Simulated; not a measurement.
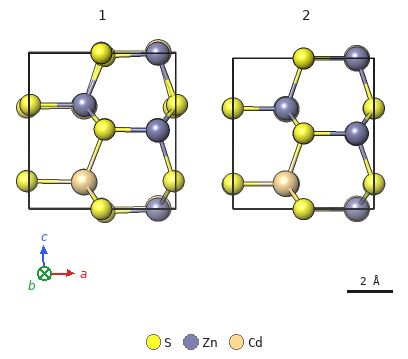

Two geometries of a crystal of ZnCdS$_{2}$ (a generated structure, set up in P1) (coarse preliminary run), drawn at one scale. One is the start of a relaxation, the other its converged end. Style: ball-and-stick. Shown: the cell of the calculation (origin shifted), along the b axis.

Method: DFT PBE, scalar-relativistic, plane waves, PAW. Settings: plane-wave cutoff 420 eV; k-point mesh 2 × 2 × 2; occupations gaussian; smearing width 0.1 eV; mesh shifted by (0.5, 0.5, 0.5); no spin polarisation; cell and atoms relaxed; force threshold 0.04 eV/Å; at most 50 steps.

Q: Which of the two is the end point?

A: Structure 1 is the relaxed one. Case: elements placed on the wurtzite lattice at random. Over 3 accepted moves (4 points after the start) the energy falls by 123 meV per atom. Largest force component: 2.1 eV/Å at the start, 0.0086 eV/Å at the end. Pressure: 9.93 GPa at the start and 0.00 GPa at the end. The SCF was repeated once at an unchanged geometry on a basis and grid sized afresh for the cell, which shifted the energy by 0.7 meV per atom at most. An S atom moves most relative to the cell: 0.20 Å along [2 −2 1]. By element the largest moves are S 0.20 Å, Cd 0.12 Å, Zn 0.05 Å. Cell: a 6.296 → 6.555 Å (+4.1 %), b 7.773 → 8.028 Å (+3.3 %), c 7.773 → 8.027 Å (+3.3 %), α 120.0° → 119.6°. Volume +11.5 %. Among the contacts that change: Cd–S 2.314 → 2.550 Å, Cd–S 2.332 → 2.541 Å, Cd–S 2.350 → 2.554 Å, Cd–S 2.359 → 2.543 Å. Bond angles that change, for instance: Cd–S–Cd 111.6° → 101.0°, Cd–S–Cd 110.0° → 100.4°, Cd–S–Cd 108.4° → 100.4°. The space group (tolerance 0.01 Å) goes from P1 (No. 1) to Cm (No. 8). The run took 33 s on 4 threads of Arm Neoverse V1, on a shared host, peak memory 1 GiB.
